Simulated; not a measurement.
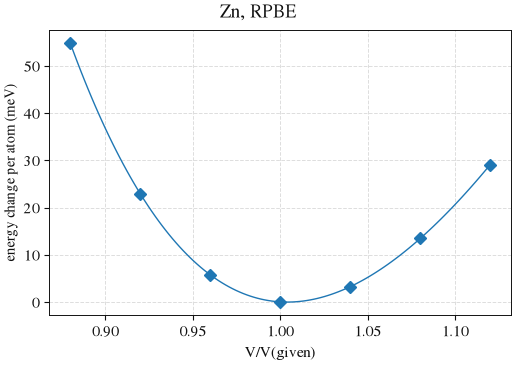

The plot gives the computed energy change per atom against V/V(given) for Zn, space group Im-3m (No. 229).

Starting cell:
```yaml
crystal:
  lattice:
    - [-1.59110, 1.59110, 1.59110]
    - [1.59110, -1.59110, 1.59110]
    - [1.59110, 1.59110, -1.59110]
  atoms:
    - { symbol: Zn, position: [0.00000, 0.00000, 0.00000] }
```

Calculation: plane-wave DFT, scalar-relativistic PAW made under PBE with cores redone for the functional, no dispersion; the given relaxed cell is scaled uniformly, energy at zero smearing counts from the unscaled cell, pressure at the given Fermi-Dirac smearing is positive in compression. Level: RPBE, no spin polarisation.

```csv
setting,value
wave cutoff,420 eV
smearing width,0.1 eV
k mesh,16×16×16
```

V(given) is 16.11 Å³/atom.

From this curve and the settings, what does the calculation give for the pressure at the same points?

The pressure falls from 10.07 GPa at V/V(given) 0.88 to −4.40 GPa at 1.12, and changes sign near 1.00.

```
V/V(given)  pressure (GPa)
      0.88           10.07
      0.92            5.92
      0.96            2.69
      1.00            0.18
      1.04           -1.77
      1.08           -3.27
      1.12           -4.40
```

Cost: 7 timed runs behind this (RPBE equation of state) took 0.98 to 1.1 s of wall time each (median 1.1 s), on 2 threads (processor not recorded). The program was a development build.
